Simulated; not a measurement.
System: KMnO₂, space group Fd-3m (No. 227), 16 atoms in the cell.

```cif
data_structure
_symmetry_space_group_name_H-M 'P 1'
_symmetry_Int_Tables_number 1
_cell_length_a 11.0398
_cell_length_b 5.5199
_cell_length_c 5.5199
_cell_angle_alpha 60.000
_cell_angle_beta 60.000
_cell_angle_gamma 60.000
_cell_volume 237.85
loop_
_atom_site_label
_atom_site_type_symbol
_atom_site_fract_x
_atom_site_fract_y
_atom_site_fract_z
_atom_site_occupancy
Mn1 Mn 0.06250 0.12500 0.12500 1
Mn2 Mn 0.56250 0.12500 0.12500 1
Mn3 Mn 0.43750 0.87500 0.87500 1
Mn4 Mn 0.93750 0.87500 0.87500 1
K1 K 0.18750 0.37500 0.37500 1
K2 K 0.68750 0.37500 0.37500 1
K3 K 0.31250 0.62500 0.62500 1
K4 K 0.81250 0.62500 0.62500 1
O1 O 0.00000 0.00000 0.00000 1
O2 O 0.50000 0.00000 0.00000 1
O3 O 0.25000 0.00000 0.00000 1
O4 O 0.75000 0.00000 0.00000 1
O5 O 0.00000 0.00000 0.50000 1
O6 O 0.50000 0.00000 0.50000 1
O7 O 0.00000 0.50000 0.00000 1
O8 O 0.50000 0.50000 0.00000 1
```

Method: DFT with PBE, PAW plane waves, U = 1.84 eV, J = 0.7 eV on Mn d, spin-polarised, 2×4×4 k mesh, 420 eV cutoff.

What will the density of states look like?

It is a metal. The density of states at the Fermi level is about 7.5 per eV and cell (mean within 0.25 eV), or 0.47 per atom. By projected weight, the states within 0.3 eV of the Fermi level are Mn 3d (70 %) and O 2p (20 %). Over the range shown, the centre of the Mn 3d weight lies 1.3 eV below the Fermi level, and about 55 % of the shell is filled. The tallest peak in the window is at −7.7 eV; by projected weight it is O 2p (65 %) and Mn 3d (35 %).

The structure was built from a prototype or by substitution, so it need not be a known phase. The cell is at 27 GPa in this functional.

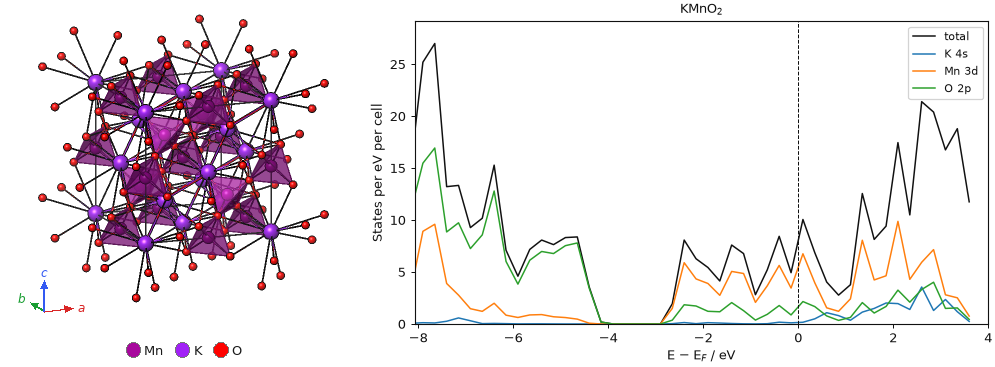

Density of states, beside the structure. Energies are counted from the Fermi level. The partial curves are projected on Löwdin-orthogonalised atomic shells; they sum to less than the total at higher energies, where shells without a projector contribute.

Timing: the run behind this (16 atoms in its input) took 3.1 min on 2 threads (processor not recorded). The program was a development build.
